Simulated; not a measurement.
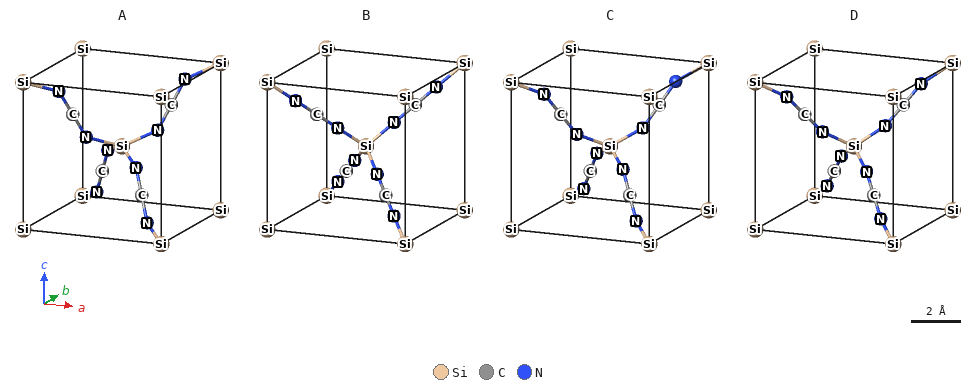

4 geometries from one relaxation of a crystal of SiC$_{2}$N$_{4}$ (a generated structure, set up in P4_2/nnm), in shuffled order. The picture is a ball-and-stick view of the cell of the calculation, seen slightly off an axis.

All numbers below come from an electronic-structure code, DFT, PBE, plane-wave PAW, default files, scalar-relativistic, frozen cores. Set-up: plane-wave cutoff 420 eV; k-point mesh 5 × 5 × 5; occupations fermi dirac; smearing width 0.02 eV; no spin polarisation; potentials kind: paw, frozen_core: stored; atoms relaxed in a fixed cell; force threshold 0.02 eV/Å; at most 60 steps.

### Order the frames from highest to lowest energy.

B, D, C, A. They are steps 0, 4, 5, 8, at +146 meV per atom, +112 meV per atom, +41.2 meV per atom relative to the last. Over 7 accepted moves (8 points after the start) the energy falls by 146 meV per atom. Largest force component: 0.12 eV/Å at the start, 0.0087 eV/Å at the end. 1 step only repeated the SCF at the same geometry. The largest moves, 0.49 Å, are those of N atoms. Si and C stay in place. The cell stays as it was. Near-neighbour distances that change, for instance: N–Si 1.541 → 1.668 Å, C–N 1.148 → 1.195 Å. Bond angles that change, for instance: Si–N–C 180.0° → 139.2°, N–Si–N 108.9° → 142.7°, N–Si–N 109.7° → 95.9°. The space group stays P4_2/nnm (No. 134).

The run behind this (14 atoms in its input) took 29 s (wall time) on 4 threads of Intel Xeon Platinum 8259CL (Skylake/Cascade Lake), with a peak memory of 0.76 GiB. Launch command: `dft run input.yaml --threads 4 --pin off --max-ram 8192MiB --backend cpu --events-out ev --progress --plain --runs-dir out`. The host was shared, so the time is rough. The program was a development build.
